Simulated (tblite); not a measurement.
# Run report: AlP, single-point calculation

System: AlP (P6₃mc, 4 atoms in the cell).
Method: GFN2-xTB tight binding on a periodic cluster of cells at the zone centre (tblite 0.8.0).

The structure was built on a prototype by a generator. The geometry comes from this level: r2SCAN.

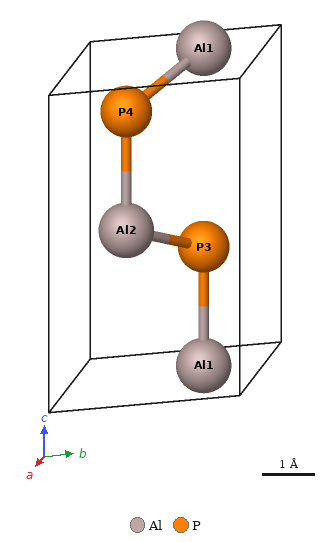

**Figure 1.** The input geometry (ball-and-stick view of the cell of the calculation, seen slightly off an axis; atoms are numbered from 1 in the order of the input). Near neighbours in the crystal (not all of them lie inside the picture): Al has 4 P at 2.37 to 2.38 Å; P has 4 Al at 2.37 to 2.38 Å.

Input
```python
import json
from ase import Atoms
from ase.build import make_supercell
from ase.units import Bohr, GPa, Hartree
from tblite.interface import Calculator

atoms = Atoms(['Al', 'Al', 'P', 'P'],
              cell=[[3.866567, 0.0, 0.0], [-1.933284, 3.348546, 0.0], [0.0, 0.0, 6.352113]],
              scaled_positions=[[0.333333, 0.666667, 0.000164], [0.666667, 0.333333, 0.500164], [0.333333, 0.666667, 0.374836], [0.666667, 0.333333, 0.874836]],
              pbc=True)
cluster = make_supercell(atoms, [[3, 0, 0], [0, 3, 0], [0, 0, 2]])
calc = Calculator('GFN2-xTB', cluster.numbers, cluster.positions / Bohr, lattice=cluster.cell[:] / Bohr, periodic=cluster.pbc)
calc.set('temperature', 0.02 / Hartree)
calc.set('max-iter', 150)
res = calc.singlepoint()
levels = res.get('orbital-energies') * Hartree
nv = round(res.get('orbital-occupations').sum() / 2)
cells = len(cluster) // len(atoms)
out = {'energy_per_cell': res.get('energy') * Hartree / cells, 'homo': levels[nv - 1], 'lumo': levels[nv],
       'stress': (-res.get('virial') * Hartree / cluster.get_volume() / GPa).tolist(), 'charges': res.get('charges')[:len(atoms)].tolist(), 'electrons': 2 * nv / cells}
json.dump(out, open('results.json', 'w'))
for key, value in out.items():
    print(key, value)
```

Machine: 1 thread of Arm Neoverse N1, 98 GiB of memory available, shared host.

Launched with:
```bash
python run.py
```

Output
```
------------------------------------------------------------
  cycle        total energy    energy error   density error
------------------------------------------------------------
      1     -127.0886984719  -1.2805988E+02   3.6875328E-01
      2     -130.5500711127  -3.4613726E+00   2.1410091E-01
      3     -131.0582651794  -5.0819407E-01   9.1364134E-02
      4     -131.2047632946  -1.4649812E-01   4.5544249E-02
      5     -129.8404547503   1.3643085E+00   1.3593837E-01
      6     -131.3003415667  -1.4598868E+00   1.0414640E-02
      7     -131.2869693311   1.3372236E-02   1.6377639E-02
      8     -131.3028526894  -1.5883358E-02   5.1458943E-03
      9     -131.3035728151  -7.2012569E-04   2.4936053E-03
     10     -131.3016530278   1.9197873E-03   5.1339074E-03
     11     -131.3038894945  -2.2364667E-03   4.6253061E-04
     12     -131.3038789934   1.0501153E-05   5.7405640E-04
     13     -131.3038987299  -1.9736493E-05   2.9782520E-04
     14     -131.3039039748  -5.2449208E-06   1.6027768E-04
     15     -131.3039061315  -2.1567086E-06   7.5763425E-06
     16     -131.3039061242   7.2572561E-09   1.1694602E-05
------------------------------------------------------------

 total:                                  11.404 sec
energy_per_cell -198.49784866965788
homo -10.582174575965142
lumo -7.990652374732587
stress [[2.7543283327593153, 0.00013840106657181836, 3.578147800557394e-08], [0.00013840106657178714, 2.7544058443932227, -2.0658978545945067e-08], [3.578147797132787e-08, -2.0658978408985087e-08, 0.7878710643693709]]
charges [0.4150895860450865, 0.4151319815418172, -0.41515187685354343, -0.41513204407140447]
electrons 16.0
```

Results in brief

| quantity | value |
| --- | --- |
| outcome | converged |
| space group (tolerance 0.01 Å) | P6₃mc (186) |
| electrons treated | 16 |
| total energy | −198.4978 eV |
| band gap | 2.59 eV |
| pressure | 2.10 GPa |
| wall time | 12 s |
| peak memory | 0.15 GiB |
